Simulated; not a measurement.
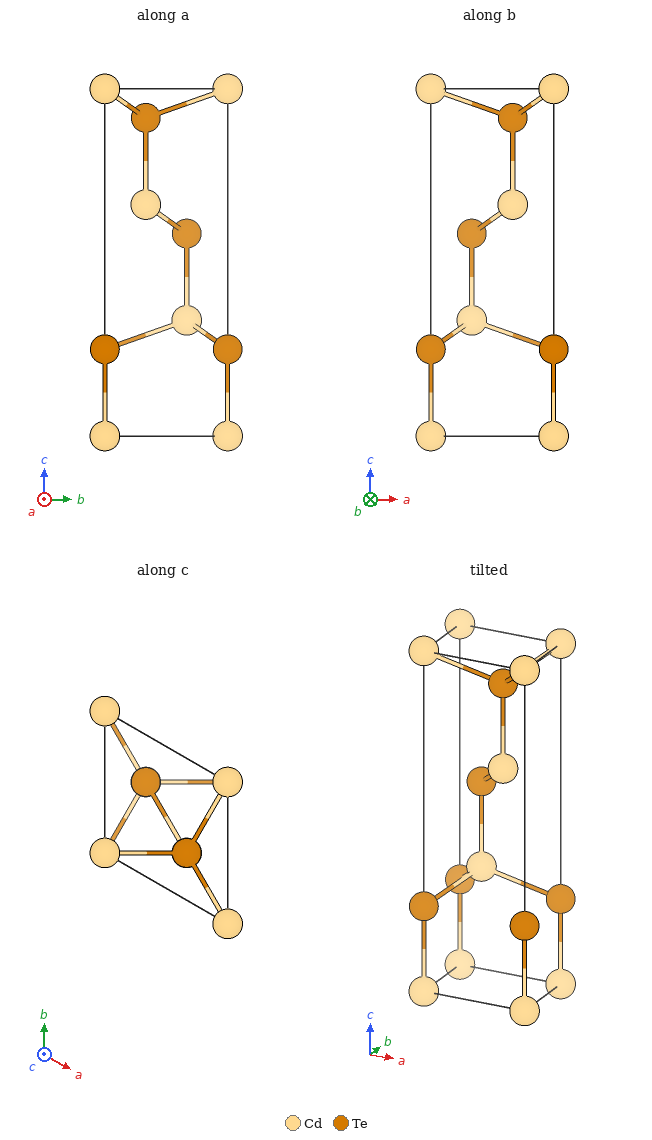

We look at a ball-and-stick model of the crystal along the a axis, along the b axis, along the c axis and slightly off an axis. The wireframe shows the unit cell.

Lattice parameters: a = 4.680 Å, b = 4.680 Å, c = 11.456 Å, α = 90.00°, β = 90.00°, γ = 120.00°. Put a along x and b in the xy plane.

Question: Turn the picture into a POSCAR file.

Answer:
```
Cd Te
1.0
     4.680    0.000    0.000
    -2.340    4.053    0.000
     0.000    0.000   11.456
Cd Te
3 3
Direct
  0.0000 0.0000 0.0000
  0.3333 0.6667 0.3333
  0.6667 0.3333 0.6667
  0.0000 0.0000 0.2499
  0.3333 0.6667 0.5833
  0.6667 0.3333 0.9166
```

Starting structure: a structure type filled with these elements by a generator (whether the compound takes this form wasn't checked). What is shown is the relaxed result from DFT PBE, scalar-relativistic, plane waves, PAW.

Time and hardware: a run of the PBE cell relaxation behind this (6 atoms in its input) took 66 s of wall time on one thread of Arm Neoverse V1, with a peak memory of 0.51 GiB. The host was shared, and the program was a development build.
